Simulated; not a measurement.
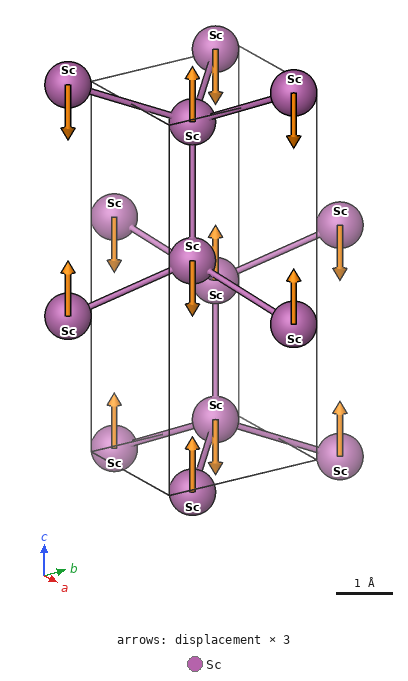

This is a relaxation of crystalline Sc (built on the lonsdaleite_194 type). The starting structure is drawn; orange arrows show the displacements (the part carried along by the change of the cell is left out), magnified 3 times.

The picture is a ball-and-stick view of the cell of the calculation, seen slightly off an axis.

Case: lonsdaleite type (P6_3/mmc, No. 194).

Computed with an electronic-structure code, DFT PBEsol, scalar-relativistic, plane waves, PAW. Set-up: plane-wave cutoff 420 eV; k-point mesh 15 × 15 × 8; occupations gaussian; smearing width 0.1 eV; no spin polarisation; cell and atoms relaxed; force threshold 0.01 eV/Å; at most 80 steps.

What did the optimiser do to the structure, and how much energy did it gain?

After 10 accepted moves (12 points after the start) the energy has fallen by 681 meV per atom. Largest force component: 0.3 eV/Å at the start, under 0.0001 eV/Å at the end. Pressure: 1.74 GPa at the start and 0.03 GPa at the end. The SCF was repeated twice at an unchanged geometry on a basis and grid sized afresh for the cell, which shifted the energy by 20.0 meV per atom at most. The largest moves relative to the cell, 0.35 Å, are those of Sc atoms. The drawn cell changes as follows: a = b 4.145 → 5.169 Å (+24.7 %), c 6.840 → 5.576 Å (−18.5 %); the volume changes by +26.8 %. Some distances before and after: Sc–Sc 4.275 → 2.788 Å, Sc–Sc 2.541 → 2.984 Å, Sc–Sc 2.565 → 2.788 Å. New near contacts form: Sc–Sc (4.27 → 2.79 Å). Among the angles between lasting bonds that change: Sc–Sc–Sc 109.7° → 90.0°, Sc–Sc–Sc 109.3° → 120.0°. The space group (tolerance 0.01 Å) goes from P6_3/mmc (No. 194) to P6/mmm (No. 191). The run took of the order of 2.2 core-minutes on a shared host.
